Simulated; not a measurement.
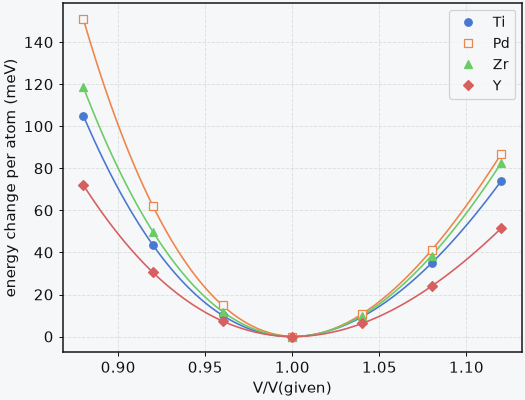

Plotted: energy change per atom against V/V(given), with one curve for each element, for Pd, Ti, Y and Zr (all in space group P6_3/mmc (No. 194)).

Computed with an electronic-structure code: plane-wave DFT, scalar-relativistic PAW made under PBE with cores redone for the functional, no dispersion; the given relaxed cell is scaled uniformly, energy at zero smearing counts from the unscaled cell, pressure at the given Fermi-Dirac smearing is positive in compression. Level: PBE, spin-polarised.

- wave cutoff: 420 eV
- smearing width: 0.05 eV

Settings that differ: Ti: k mesh 20×20×11; Pd: k mesh 21×21×11; Zr: k mesh 18×18×10; Y: k mesh 16×16×9; V(given) differs: Ti 17.40 Å³/atom, Pd 15.41 Å³/atom, Zr 23.38 Å³/atom, Y 32.85 Å³/atom.

Order the curves by fitted bulk modulus, smallest first.

Y 41, Zr 93, Ti 112, Pd 163 GPa.

Timing: 28 timed runs behind this (PBE equation of state; inputs of 2 atoms) took 4.3 s to 2.2 min of wall time each (median 5.6 s), on 1 to 4 threads (processor not recorded). The program was a development build.
